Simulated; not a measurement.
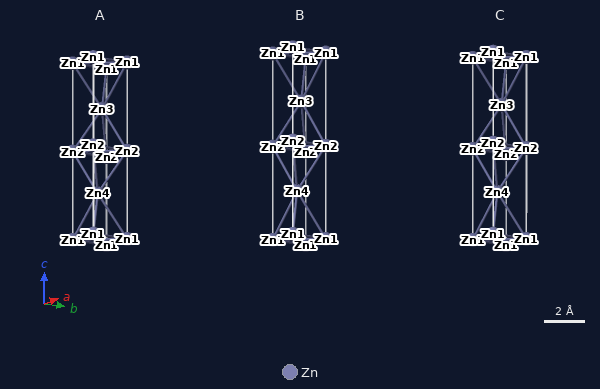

3 geometries from one relaxation of solid Zn (a generated structure, set up in P6_3/mmc), in shuffled order. A ball-and-stick model of the cell of the calculation, reduced to other axes, seen from a free direction. Lengths and directions refer to the drawn axes.

Method: DFT, PAW plane waves, PBE. Settings: plane-wave cutoff 420 eV; k-point mesh 7 × 7 × 2; occupations fermi dirac; smearing width 0.0242 eV; no spin polarisation; cell and atoms relaxed; at most 40 steps.

> Put them in the order of the run, from the start to the converged end.

A, C, B. They are steps 0, 1, 8, at +0.130 eV per cell of the calculation, +30.4 meV per cell of the calculation relative to the last. The energy falls by 0.130 eV per cell of the calculation in 5 accepted moves (8 points after the start). All forces vanish by symmetry, so only the cell relaxes. Pressure: 0.46 GPa at the start and 0.00 GPa at the end. The line search rejected the trial step at point 2 of the run, counted from 0. The SCF was repeated twice at an unchanged geometry on a basis and grid sized afresh for the cell, which shifted the energy by 0.6 meV per cell of the calculation at most. No atom moves by more than 0.005 Å relative to the cell. The volume changes by +0.3 %, with a = b 2.780 → 2.710 Å (−2.5 %), c 9.004 → 9.511 Å (+5.6 %). Near-neighbour distances that change, for instance: Zn1–Zn3 2.765 → 2.846 Å, Zn1–Zn1 2.780 → 2.710 Å. The space group stays P6_3/mmc (No. 194).

Time and hardware: the run behind this (4 atoms in its input) took 12 s of wall time on one thread of Intel Xeon Platinum 8375C (Ice Lake). Command: `dft run input.yaml --threads 1 --pin off --max-ram 2560MiB --backend cpu --events-out ev --progress --plain --runs-dir out`. The host was shared, and the program was a development build.
